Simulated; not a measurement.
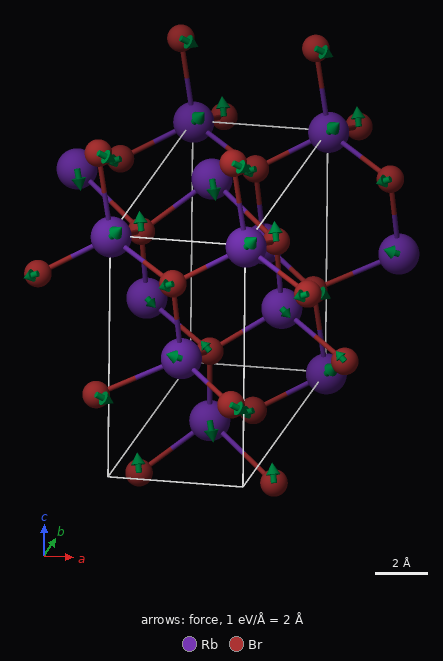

Starting geometry of solid RbBr (a generated structure, set up in P1) (coarse preliminary run) with the computed forces as green arrows. The picture is a ball-and-stick view of the cell of the calculation, seen from a free direction.

Computed with DFT PBE, scalar-relativistic, plane waves, PAW. Settings: plane-wave cutoff 420 eV; k-point mesh 4 × 2 × 2; occupations gaussian; smearing width 0.1 eV; no spin polarisation; cell and atoms relaxed; force threshold 0.025 eV/Å; at most 60 steps.

Question: What follows when this structure is relaxed?

Answer: It isn't relaxed: the largest force vector, on a Rb atom, is 0.44 eV/Å. The final displacements follow the starting forces only in part (cosine between the two patterns 0.75). The largest move relative to the cell is that of a Br atom, 0.34 Å along [−1 1 2]. By element the largest moves are Br 0.34 Å, Rb 0.33 Å. The volume changes by +1.3 %, with a 5.579 → 5.558 Å (−0.4 %), b 9.268 → 9.455 Å (+2.0 %), c 9.506 → 9.478 Å (−0.3 %), β 89.4° → 89.9°, γ 89.9° → 90.0°. Among the contacts that change: Br–Rb 3.904 → 3.375 Å, Br–Rb 3.704 → 3.374 Å, Br–Rb 3.147 → 3.377 Å, Br–Rb 3.601 → 3.376 Å. Bond angles that change, for instance: Br–Rb–Br 121.8° → 109.2°, Br–Rb–Br 99.5° → 111.0°, Rb–Br–Rb 99.5° → 111.0°. The space group, which depends on the tolerance, stays P1 (No. 1). Over 5 accepted moves (6 points after the start) the energy falls by 0.303 eV per cell of the calculation. Largest force component: 0.38 eV/Å at the start, 0.0067 eV/Å at the end. Pressure: 0.43 GPa at the start and −0.01 GPa at the end. The SCF was repeated once at an unchanged geometry on a basis and grid sized afresh for the cell, which shifted the energy by 0.1 meV per cell of the calculation at most.

Timing: the PBE cell relaxation behind this (8 atoms in its input) took 2.1 min (wall time) on one thread of Arm Neoverse V1, with a peak memory of 0.56 GiB. Command: `dft run input.yaml --threads 1 --pin off --max-ram 3072MiB --backend cpu --events-out ev --progress --plain --runs-dir out`. The host was shared, and the program was a development build.
